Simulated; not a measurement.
**Al$_{2}$GaN$_{3}$: geometry relaxation**

The run: geometry relaxation of Al$_{2}$GaN$_{3}$ (P3m1, 6 atoms in the cell). Method and program: DFT PBE, scalar-relativistic, plane waves, PAW, no spin polarisation.

The structure was made by a generator, so it may or may not be a known phase.

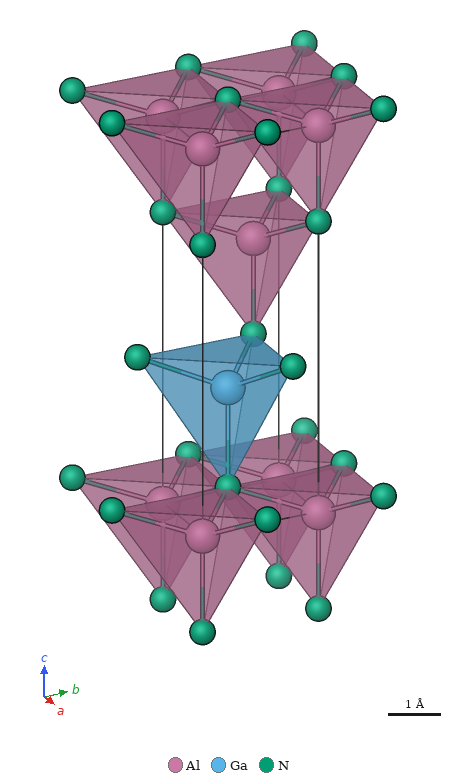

**Figure 1.** The structure as given in the input (polyhedral view of the cell of the calculation, seen slightly off an axis; polyhedra are completed across the faces of the cell).

Input
```yaml
crystal:
  lattice:
    - [3.1478123476, 0.0, 0.0]
    - [-1.5739061738, 2.7260854593, 0.0]
    - [0.0, 0.0, 7.7096011885]
  atoms:
    - { symbol: Al, position: [0.0, 0.0, 0.9975844605] }
    - { symbol: Al, position: [0.3333333333, 0.6666666667, 0.6695910813] }
    - { symbol: Ga, position: [0.6666666667, 0.3333333333, 0.332917066] }
    - { symbol: "N", position: [0.6666666667, 0.3333333333, 0.0764188762] }
    - { symbol: "N", position: [0.3333333333, 0.6666666667, 0.4235279912] }
    - { symbol: "N", position: [0.0, 0.0, 0.7499605248] }
basis:
  ecutwfc: 420
kpoints:
  mp_grid: { grid: [12, 12, 4] }
hamiltonian:
  xc: pbe
scf:
  occupations: { method: gaussian, width: 0.02 }
output:
  forces: true
  stress: true
  eigenvalues: true
  write_density: true
  write_potential: true
  elf: true
  volumetric_format: npy
relax:
  adjacent_minimum: "off"
  f_tol: 0.01
  max_steps: 80
  cell: { stress_tol: 0.05 }
```

Run on 1 thread of Arm Neoverse V1, 24 GiB of memory available, shared host.

Launched with:
```bash
dft run input.yaml --threads 1 --pin off --max-ram 2560MiB --backend cpu --events-out ev --progress --plain --runs-dir out
```

What the program printed
```
Engine: dft, aarch64-unknown-linux-gnu
Pseudopotentials: kind: paw
Pseudopotential: Al, paw, valence charge 3, recommended cutoff 420 eV (normal), Al.paw
Pseudopotential: Ga, paw, valence charge 13, recommended cutoff 420 eV (normal), Ga.paw
Pseudopotential: N, paw, valence charge 5, recommended cutoff 420 eV (normal), N.paw
Functional definition: PBE
  parameter kappa = 0.804
  parameter beta = 0.06672455060314922
  exchange = pbe_x(kappa = kappa, mu = beta*pi^2/3)
  correlation = pbe_c(beta = beta)
Crystal: 6 atoms, lattice volume = 66.158 Å³
Basis set: ecut = 420 eV, 1261 PW (Γ), exchange–correlation on 48×48×108 points (8 copies of the dense FFT grid, shifted against one another)
Bands: 23, of which v1, the nominal top of the filled ones, is band 17 counted from 1 (16 counted from 0)
Symmetry: 6 space group operations
Space group: P3m1 (ITA 156), of the structure as read, at distance tolerance 4.0e-5 Å
k-points: 69 of 576 (time reversal used)
Non-local potential: Al, projectors of the file, l = 0: 2, l = 1: 2, l = 2: 1
Non-local potential: Ga, projectors of the file, l = 0: 2, l = 1: 2, l = 2: 3, l = 3: 1
Non-local potential: N, projectors of the file, l = 0: 2, l = 1: 2, l = 2: 1
PAW form: soft (Blöchl's): semilocal exchange-correlation on the pseudo side does not see the compensation charge
PAW one-centre angular grid: Al, 110 points (default); XC on 64 Gauss nodes
PAW one-centre angular grid: Ga, 590 points (default); XC on 64 Gauss nodes
PAW one-centre angular grid: N, 110 points (default); XC on 64 Gauss nodes
Initial density: superposition of atomic densities (neutral atoms: chi_scale 0, normalization atom), corrected by the library's trained network
Initial wavefunctions: pseudopotential atomic-orbital guess
Functional: x = pbe(κ = 0.804, μ = 0.2195149727645171), c = pbe(β = 0.06672455060314922)
SCF iter   1: F=—  HF=-6016.296244 eV  |F-HF|=—  |Δ(HF+E_count)|=         —  Δρ=1.70e-3  dr2=6.82e-3  ethr=1.77e-3  ⟨swp⟩=6.3  Hψ=7899  notcnv=0  defer=1
preconditioner: auto → none  [insulator: Δε(μ)=2.879 eV  Ē_g=14.930 eV  σ=0.020 eV  W_gap=1.00  n_scr=10 (ndim 8)  ℏωp=26.6 eV  f_vac=0.000  D(μ)=0.00/eV (n_scr^D=0)  ε∞_Penn≈4.2]
SCF iter   2: F=—  HF=-6016.295024 eV  |F-HF|=—  |Δ(HF+E_count)|=   1.22e-3  Δρ=7.82e-4  dr2=9.60e-4  ethr=2.01e-5  ⟨swp⟩=2.2  Hψ=2935  notcnv=0  defer=123
SCF iter   3: F=—  HF=-6016.294859 eV  |F-HF|=—  |Δ(HF+E_count)|=   1.65e-4  Δρ=2.89e-4  dr2=9.68e-5  ethr=2.82e-6  ⟨swp⟩=2.8  Hψ=2809  notcnv=0  defer=123
SCF iter   4: F=—  HF=-6016.294724 eV  |F-HF|=—  |Δ(HF+E_count)|=   1.35e-4  Δρ=1.11e-4  dr2=4.96e-6  ethr=2.85e-7  ⟨swp⟩=2.0  Hψ=2447  notcnv=0  defer=123
SCF iter   5: F=—  HF=-6016.294724 eV  |F-HF|=—  |Δ(HF+E_count)|=   3.45e-7  Δρ=2.79e-5  dr2=3.59e-7  ethr=1.46e-8  ⟨swp⟩=2.0  Hψ=2483  notcnv=0  defer=123
SCF iter   6: F=-6016.294724 eV  HF=-6016.294724 eV  |F-HF|=1.73e-8  |Δ(HF+E_count)|=   6.46e-8  Δρ=6.63e-6  dr2=2.34e-8  ethr=2.94e-10  ⟨swp⟩=11.8  Hψ=11265  notcnv=0
SCF 1 converged in 6 iterations: F = -6016.294724 eV  dr2 = 2.34e-8
  greatest PAW one-centre occupation: 0.995 electrons in one spin orbital (limit 2), on the Ga atom at site 2 (counted from 0), in its partial waves of l = 2
relax step   1: F+E_penalty+E_count = -6016.29472439 eV  Δ(F+E_penalty+E_count) = +0.000e0 eV  max|allowed force component| = 4.292e-3 eV/Å  Δτ_max = 0.0000 Å  P = +0.039 GPa  Ω = 66.158 Å³  (6 SCF iters, dr2 threshold 1.00e-7 eV, accepted)
Crystal: 6 atoms, lattice volume = 66.165 Å³
Initial density: handed on by an earlier stage of this run
Initial wavefunctions: those handed on with the density
iter 1 solved again at ethr=3.23e-9 eV; its pass at ethr=3.10e-3 eV (dr2=1.10e-6 eV) is discarded
SCF iter   1: F=—  HF=-6016.294817 eV  |F-HF|=—  |Δ(HF+E_count)|=         —  Δρ=4.56e-5  dr2=1.34e-6  ethr=3.23e-9  ⟨swp⟩=2.2  Hψ=8259  notcnv=0
preconditioner: auto → none  [insulator: Δε(μ)=2.816 eV  Ē_g=14.911 eV  σ=0.020 eV  W_gap=1.00  n_scr=10 (ndim 8)  ℏωp=26.6 eV  f_vac=0.000  D(μ)=0.00/eV (n_scr^D=0)  ε∞_Penn≈4.2]
SCF iter   2: F=—  HF=-6016.294707 eV  |F-HF|=—  |Δ(HF+E_count)|=   1.09e-4  Δρ=1.78e-5  dr2=1.43e-7  ethr=3.23e-9  ⟨swp⟩=2.0  Hψ=2747  notcnv=0
iter 3 did not close the SCF: its close was put off for the readings that it lacked (scf_convergence_deferred on its scf_iter line)
SCF iter   3: F=-6016.294707 eV  HF=-6016.294707 eV  |F-HF|=7.81e-9  |Δ(HF+E_count)|=   1.78e-8  Δρ=5.66e-6  dr2=1.79e-8  ethr=4.22e-10  ⟨swp⟩=2.9  Hψ=2775  notcnv=0
iter 4 did not close the SCF: its close was put off for the readings that it lacked (scf_convergence_deferred on its scf_iter line)
SCF iter   4: F=-6016.294707 eV  HF=-6016.294707 eV  |F-HF|=2.36e-11  |Δ(HF+E_count)|=   1.43e-9  Δρ=1.72e-6  dr2=1.11e-9  ethr=5.25e-11  ⟨swp⟩=2.9  Hψ=2697  notcnv=0
iter 5 did not close the SCF: its close was put off for the readings that it lacked (scf_convergence_deferred on its scf_iter line)
SCF iter   5: F=-6016.294707 eV  HF=-6016.294707 eV  |F-HF|=1.91e-11  |Δ(HF+E_count)|=  2.74e-10  Δρ=4.05e-7  dr2=5.17e-11  ethr=3.28e-12  ⟨swp⟩=2.0  Hψ=2185  notcnv=0
SCF iter   6: F=-6016.294707 eV  HF=-6016.294707 eV  |F-HF|=7.28e-12  |Δ(HF+E_count)|=  3.18e-11  Δρ=9.07e-8  dr2=7.81e-12  ethr=1.00e-12  ⟨swp⟩=4.0  Hψ=6663  notcnv=0
SCF 2 converged in 6 iterations: F = -6016.294707 eV  dr2 = 7.81e-12
relax step   2: F+E_penalty+E_count = -6016.29470737 eV  Δ(F+E_penalty+E_count) = +1.702e-5 eV  max|allowed force component| = 2.098e-3 eV/Å  Δτ_max = 0.0003 Å  P = +0.018 GPa  Ω = 66.165 Å³  energy of the carried Pulay correction = -2.284e-5 eV  (6 SCF iters, accepted)
Initial wavefunctions: pseudopotential atomic-orbital guess (no wavefunctions were taken with the density)
iter 1 solved again at ethr=2.83e-8 eV; its pass at ethr=3.10e-3 eV (dr2=9.62e-6 eV) is discarded
SCF iter   1: F=—  HF=-6016.294808 eV  |F-HF|=—  |Δ(HF+E_count)|=         —  Δρ=8.01e-6  dr2=2.44e-8  ethr=2.83e-8  ⟨swp⟩=3.0  Hψ=12446  notcnv=0
SCF iter   2: F=—  HF=-6016.294701 eV  |F-HF|=—  |Δ(HF+E_count)|=   1.08e-4  Δρ=4.64e-6  dr2=1.57e-8  ethr=7.18e-11  ⟨swp⟩=3.0  Hψ=3231  notcnv=0
SCF iter   3: F=—  HF=-6016.294701 eV  |F-HF|=—  |Δ(HF+E_count)|=   2.43e-9  Δρ=2.85e-6  dr2=3.64e-9  ethr=4.61e-11  ⟨swp⟩=2.1  Hψ=2066  notcnv=0
SCF iter   4: F=—  HF=-6016.294701 eV  |F-HF|=—  |Δ(HF+E_count)|=  1.13e-10  Δρ=1.98e-6  dr2=1.56e-9  ethr=1.07e-11  ⟨swp⟩=1.0  Hψ=1587  notcnv=0
SCF iter   5: F=—  HF=-6016.294701 eV  |F-HF|=—  |Δ(HF+E_count)|=  6.00e-11  Δρ=1.25e-6  dr2=5.95e-10  ethr=4.58e-12  ⟨swp⟩=1.0  Hψ=1587  notcnv=0
SCF iter   6: F=—  HF=-6016.294701 eV  |F-HF|=—  |Δ(HF+E_count)|=  5.37e-11  Δρ=7.05e-7  dr2=1.87e-10  ethr=1.75e-12  ⟨swp⟩=1.0  Hψ=1587  notcnv=0
SCF iter   7: F=—  HF=-6016.294701 eV  |F-HF|=—  |Δ(HF+E_count)|=  2.09e-11  Δρ=4.06e-7  dr2=6.29e-11  ethr=1.00e-12  ⟨swp⟩=1.0  Hψ=1587  notcnv=0
SCF iter   8: F=-6016.294701 eV  HF=-6016.294701 eV  |F-HF|=3.64e-12  |Δ(HF+E_count)|=  1.82e-12  Δρ=2.76e-7  dr2=2.87e-11  ethr=1.00e-12  ⟨swp⟩=4.9  Hψ=5732  notcnv=0
SCF 3 converged in 8 iterations: F = -6016.294701 eV  dr2 = 2.87e-11
relax step   3: F+E_penalty+E_count = -6016.29470078 eV  Δ(F+E_penalty+E_count) = +6.588e-6 eV  max|allowed force component| = 2.096e-3 eV/Å  Δτ_max = 0.0000 Å  P = +0.018 GPa  Ω = 66.165 Å³  stress off target by 1.89e-2 GPa  SCF on the basis re-selected at this cell (its energy is not comparable with the rows above)  (8 SCF iters)
```

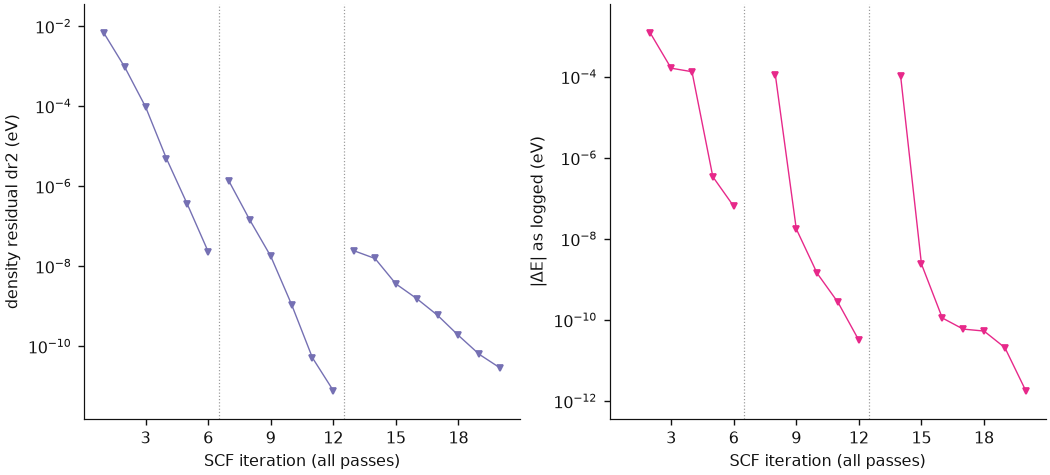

**Figure 2.** Convergence of the self-consistent field: density residual dr2 and size of the energy change against the SCF iteration. The dotted lines part the SCF passes of the relaxation: geometry steps, rejected trials and re-solves on a re-selected basis. The passes take 6, 6 and 8 iterations.

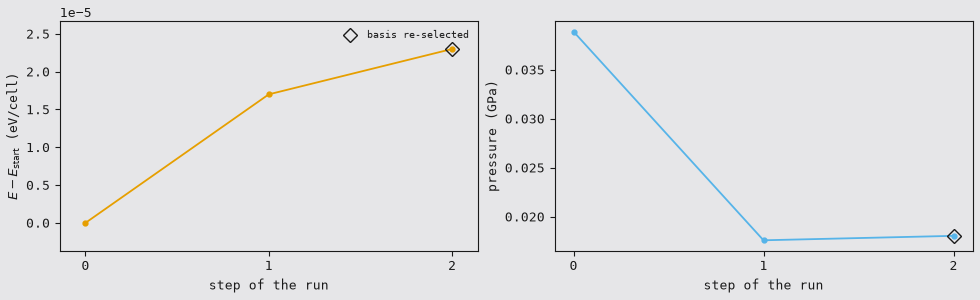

**Figure 3.** Progress of the relaxation, step by step (the first geometry is step 0 here and step 1 in the log). The atoms keep their places relative to the cell (all moves are under 0.005 Å). The space group stays P3m1 (No. 156). Over 1 geometry step the energy rises by next to nothing (0.0 meV per cell of the calculation). Largest force component: 0.0043 eV/Å at the start, 0.0021 eV/Å at the end. The pressure goes from 0.04 to 0.02 GPa. A last SCF at the same geometry on a re-selected plane-wave basis shifts the energy by +0.0 meV per cell of the calculation. (Atoms are counted from 1 in the order of the input.)

```
basis re-selected at this cell: Δ(F+E_penalty+E_count) = +6.588e-6 eV, ΔP = +0.000 GPa vs the last step (what re-selecting the basis moved, of the pressure what is left beyond the Pulay correction that the steps carried, after the strain that the cell walked since its last selection, with what the two solves' SCF thresholds leave and, on support functions, any second-order correction that the steps lacked; it is no measure of the basis error at this ecutwfc). This SCF's stress stands 1.89e-2 GPa from its target on what of the cell is left free (relax.cell.stress_tol is 5.00e-2 GPa) and its largest allowed force component is 2.10e-3 eV/Å (relax.f_tol is 1.00e-2 eV/Å): within both
SCF converged after 8 iterations
Free energy (F): -6016.294701 eV
Harris-Foulkes:  -6016.294701 eV  (|F-HF|=3.64e-12)
Internal energy: -6016.294701 eV  (E = F + TS)
E sigma→0 (E₀):  -6016.294701 eV
Fermi energy:    9.273230 eV
--- Per-component energies (eV) ---
  E_band       = 5.569804
  E_kinetic    = 562.807452
  E_local      = -3204.792008  (includes V_loc(G=0)·N_el)
  E_nonlocal   = 584.718666
  E_hartree    = 1447.520170
  E_xc         = -331.530374
  E_vxc        = -348.840255  (∫ρ·V_xc dr)
  E_paw        = -3310.188257  (= ΣΔE_a)
  E_vpaw       = -483.364729  (= ΣTr[D̂ρ^β])
  E_aug_tail   = 0.000258  (compensation charges beyond the density's cutoff)
  E_ewald      = -1764.830608
  E_smearing   = -0.000000  (= −TS)
  E_closure    = 0.000000  (closes the sum)
  Σ components = -6016.294701   (vs F -6016.294701, Δ=0.00e0)
--- Forces (eV/Å), atoms counted from 1 ---
  atom   1  Al     0.00000000    -0.00000000     0.00149523
  atom   2  Al     0.00000000    -0.00000000     0.00196532
  atom   3  Ga     0.00000000    -0.00000000     0.00071679
  atom   4  N     -0.00000000     0.00000000     0.00001948
  atom   5  N     -0.00000000     0.00000000    -0.00209296
  atom   6  N     -0.00000000     0.00000000    -0.00208299
  max |Σ_I F_I| component: 2.09e-5 eV/Å
--- Stress (GPa, compression-positive) ---
        0.017616      -0.000000       0.000000
       -0.000000       0.017616       0.000000
        0.000000       0.000000       0.018902
  P = ⅓ Tr σ = 0.0180 GPa (0.180 kbar)
--- Band table (eV; the first three rows and the last of 69) ---
  k-point 0: bands = ["-7.5431", "-6.7408", "-6.0789", "-5.2971", "-5.2971", "-5.0372", "-5.0372", "-4.7344", "2.5260", "3.2161", "6.9252", "6.9252", "7.1183", "7.1183", "7.6227", "7.8651", "7.8651", "10.6812", "13.3482", "13.9426", "16.8904", "17.4398", "18.6857"]
  k-point 1: bands = ["-7.4642", "-6.8826", "-6.0898", "-5.2971", "-5.2971", "-5.0372", "-5.0372", "-4.6126", "1.8390", "4.2214", "6.9012", "6.9012", "6.9888", "7.1563", "7.1563", "7.8494", "7.8494", "11.1966", "13.0286", "13.9935", "16.8312", "17.6817", "18.4413"]
  k-point 2: bands = ["-7.3222", "-7.0826", "-6.0972", "-5.2971", "-5.2971", "-5.0372", "-5.0372", "-4.4970", "1.4763", "5.3486", "5.9672", "6.8823", "6.8823", "7.1898", "7.1898", "7.8327", "7.8327", "11.8893", "12.4927", "14.0237", "16.7890", "18.0632", "18.3258"]
  k-point 68: bands = ["-6.5914", "-5.8044", "-5.2224", "-5.0980", "-5.0700", "-4.9537", "-4.3376", "-3.3809", "2.1255", "2.8584", "2.9042", "4.2677", "4.5826", "4.6869", "5.7224", "5.7412", "5.8346", "13.8205", "14.1157", "14.1644", "15.5703", "16.9359", "17.3084"]
--- Relaxed structure (2 steps of the walk, 2 accepted, 1 SCFs on fresh bases) ---
  F+E_penalty+E_count = -6016.29470078 eV   max|allowed force component| = 2.096e-3 eV/Å   (the final SCF, on the basis selected at the relaxed cell)
  cell:  # Å, volume = 66.1652 Å³
    - [3.14761720366485, 1.998609675585824e-34, -3.7473931417234197e-35]
    - [-1.573808601832425, 2.7259164597626975, -2.898618682716636e-36]
    - [-9.178090505170998e-35, -6.118727003447333e-35, 7.711439620232646]
  atoms:
    - { symbol: Al, position: [7.099162444470205e-35, 2.0826496698598195e-34, 0.9975501468652979] }
    - { symbol: Al, position: [0.33333333333333326, 0.6666666666666665, 0.6695648047507421] }
    - { symbol: Ga, position: [0.6666666666666666, 0.33333333333333326, 0.3329247694937883] }
    - { symbol: N, position: [0.6666666666666666, 0.33333333333333326, 0.07645903034487977] }
    - { symbol: N, position: [0.33333333333333326, 0.6666666666666665, 0.42354156368904794] }
    - { symbol: N, position: [4.1132187361838985e-35, 6.69685936244677e-35, 0.7499596848562448] }
```

Trajectory as extended XYZ (Å, eV, eV/Å), 3 frames, from step=1 to step=3
```
6
Lattice="3.1478 0.0000 0.0000 -1.5739 2.7261 0.0000 0.0000 0.0000 7.7096" Properties=species:S:1:pos:R:3:forces:R:3 step=1 energy=-6016.29472 pressure_GPa=0.04
Al    0.0000    0.0000    7.6910    0.0000   0.0000  -0.0035
Al    0.0000    1.8174    5.1623    0.0000   0.0000   0.0011
Ga    1.5739    0.9087    2.5667    0.0000   0.0000   0.0041
N     1.5739    0.9087    0.5892    0.0000   0.0000   0.0043
N     0.0000    1.8174    3.2652    0.0000   0.0000  -0.0034
N     0.0000    0.0000    5.7819    0.0000   0.0000  -0.0025
6
Lattice="3.1476 0.0000 0.0000 -1.5738 2.7259 0.0000 0.0000 0.0000 7.7114" Properties=species:S:1:pos:R:3:forces:R:3 step=2 energy=-6016.29471 pressure_GPa=0.02
Al    0.0000    0.0000    7.6925    0.0000   0.0000   0.0015
Al    0.0000    1.8173    5.1633    0.0000   0.0000   0.0020
Ga    1.5738    0.9086    2.5673    0.0000   0.0000   0.0007
N     1.5738    0.9086    0.5896    0.0000   0.0000   0.0000
N     0.0000    1.8173    3.2661    0.0000   0.0000  -0.0021
N     0.0000    0.0000    5.7833    0.0000   0.0000  -0.0021
6
Lattice="3.1476 0.0000 0.0000 -1.5738 2.7259 0.0000 0.0000 0.0000 7.7114" Properties=species:S:1:pos:R:3:forces:R:3 step=3 energy=-6016.29470 pressure_GPa=0.02
Al    0.0000    0.0000    7.6925    0.0000   0.0000   0.0015
Al    0.0000    1.8173    5.1633    0.0000   0.0000   0.0020
Ga    1.5738    0.9086    2.5673    0.0000   0.0000   0.0007
N     1.5738    0.9086    0.5896    0.0000   0.0000   0.0000
N     0.0000    1.8173    3.2661    0.0000   0.0000  -0.0021
N     0.0000    0.0000    5.7833    0.0000   0.0000  -0.0021
```

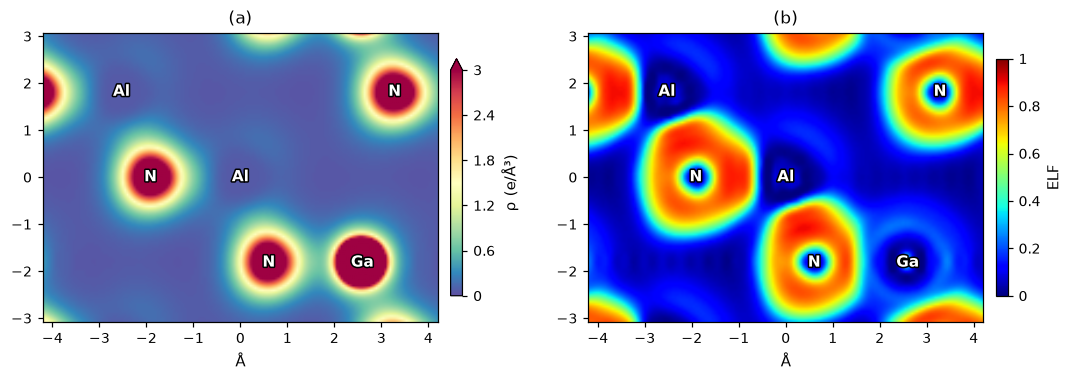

**Figure 4.** (a) valence charge density (pseudo); (b) ELF on the (110) plane of the conventional cell. Away from the nuclei the density in this plane falls to 0.04 e/Å³ at its lowest. In a PAW calculation such maps are meaningful between the atoms, not at the nuclei.

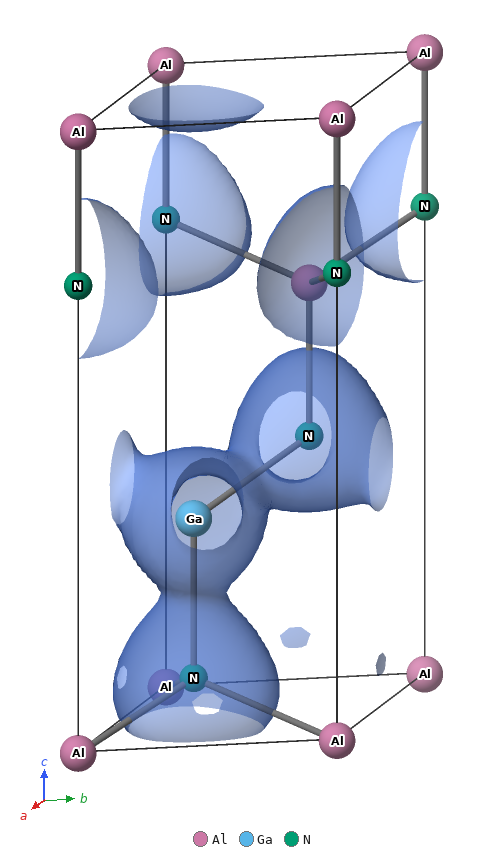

**Figure 5.** Isosurface of the valence charge density (pseudo) at 0.5 e/Å³ (blue), seen slightly off an axis. Sticks mark near contacts. The outline is the cell set on symmetry axes. At this value the density is joined into sheets; it holds about 75 % of the electrons treated as valence (semicore included). On the grid the lowest density along these lines, outside the cores, is 0.57 e/Å³ (Al–N, 1.90 Å) and 0.73 e/Å³ (Ga–N, 1.95 Å).

Summary

```tsv
quantity	value
outcome	converged
space group (tolerance 0.01 Å)	P3m1 (156)
electrons treated	34
free energy	−6016.2947 eV
Fermi energy	9.273 eV
gap on the k-point mesh	2.82 eV
pressure	0.02 GPa
final volume	66.17 Å³
largest force (length of the vector) at the end	0.002 eV/Å
final cell	a = 3.148 Å, b = 3.148 Å, c = 7.711 Å, α = 90.00°, β = 90.00°, γ = 120.00°
wall time	42 s
peak memory	0.42 GiB
```
